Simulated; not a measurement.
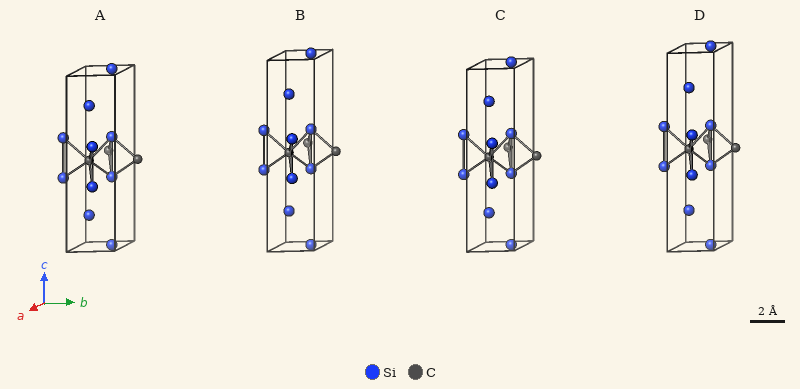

4 geometries from one relaxation of solid Si$_{5}$C (a generated structure, set up in P-6m2), in shuffled order. Style: ball-and-stick. Shown: the cell of the calculation, slightly off an axis.

All numbers below come from an electronic-structure code, DFT PBE, scalar-relativistic, plane waves, PAW. Set-up: plane-wave cutoff 420 eV; k-point mesh 18 × 18 × 4; occupations gaussian; smearing width 0.1 eV; no spin polarisation; cell and atoms relaxed; force threshold 0.01 eV/Å; at most 80 steps.

> Put them in the order of the run, from the start to the converged end.

D, B, C, A. They are steps 0, 1, 3, 14, at +35.1 meV per atom, +22.8 meV per atom, +5.6 meV per atom relative to the last. The largest moves relative to the cell, 0.14 Å, are those of Si atoms. C stays in place. Cell: a = b 2.772 → 2.889 Å (+4.2 %), c 12.046 → 10.681 Å (−11.3 %). Volume −3.7 %. Near-neighbour distances that change, for instance: C–Si 2.007 → 2.065 Å, Si–Si 2.423 → 2.433 Å. Bond angles that change, for instance: Si–C–Si 74.2° → 72.2°. The space group stays P-6m2 (No. 187). Over 11 accepted moves (14 points after the start) the energy falls by 35.1 meV per atom. The largest force component goes from 0.066 to 0.00021 eV/Å. The pressure goes from 0.08 to 0.01 GPa. The line search rejected the trial step at point 6 of the run, counted from 0. At 2 points the geometry stayed and the basis and grid were re-selected for the new cell (energy shift of 0.3 meV per atom at most each time).

Limits of the set-up: without a dispersion correction the spacing of layers or molecules that only dispersion holds together is unreliable.

Timing: the PBE cell relaxation behind this (6 atoms in its input) took 7.4 min on one thread of Intel Xeon at 2.5 GHz (Skylake/Cascade Lake), with a peak memory of 0.45 GiB. The command was `dft run input.yaml --threads 1 --pin off --max-ram 2560MiB --backend cpu --events-out ev --progress --plain --runs-dir out`. The host was shared with other jobs. The program was a development build.
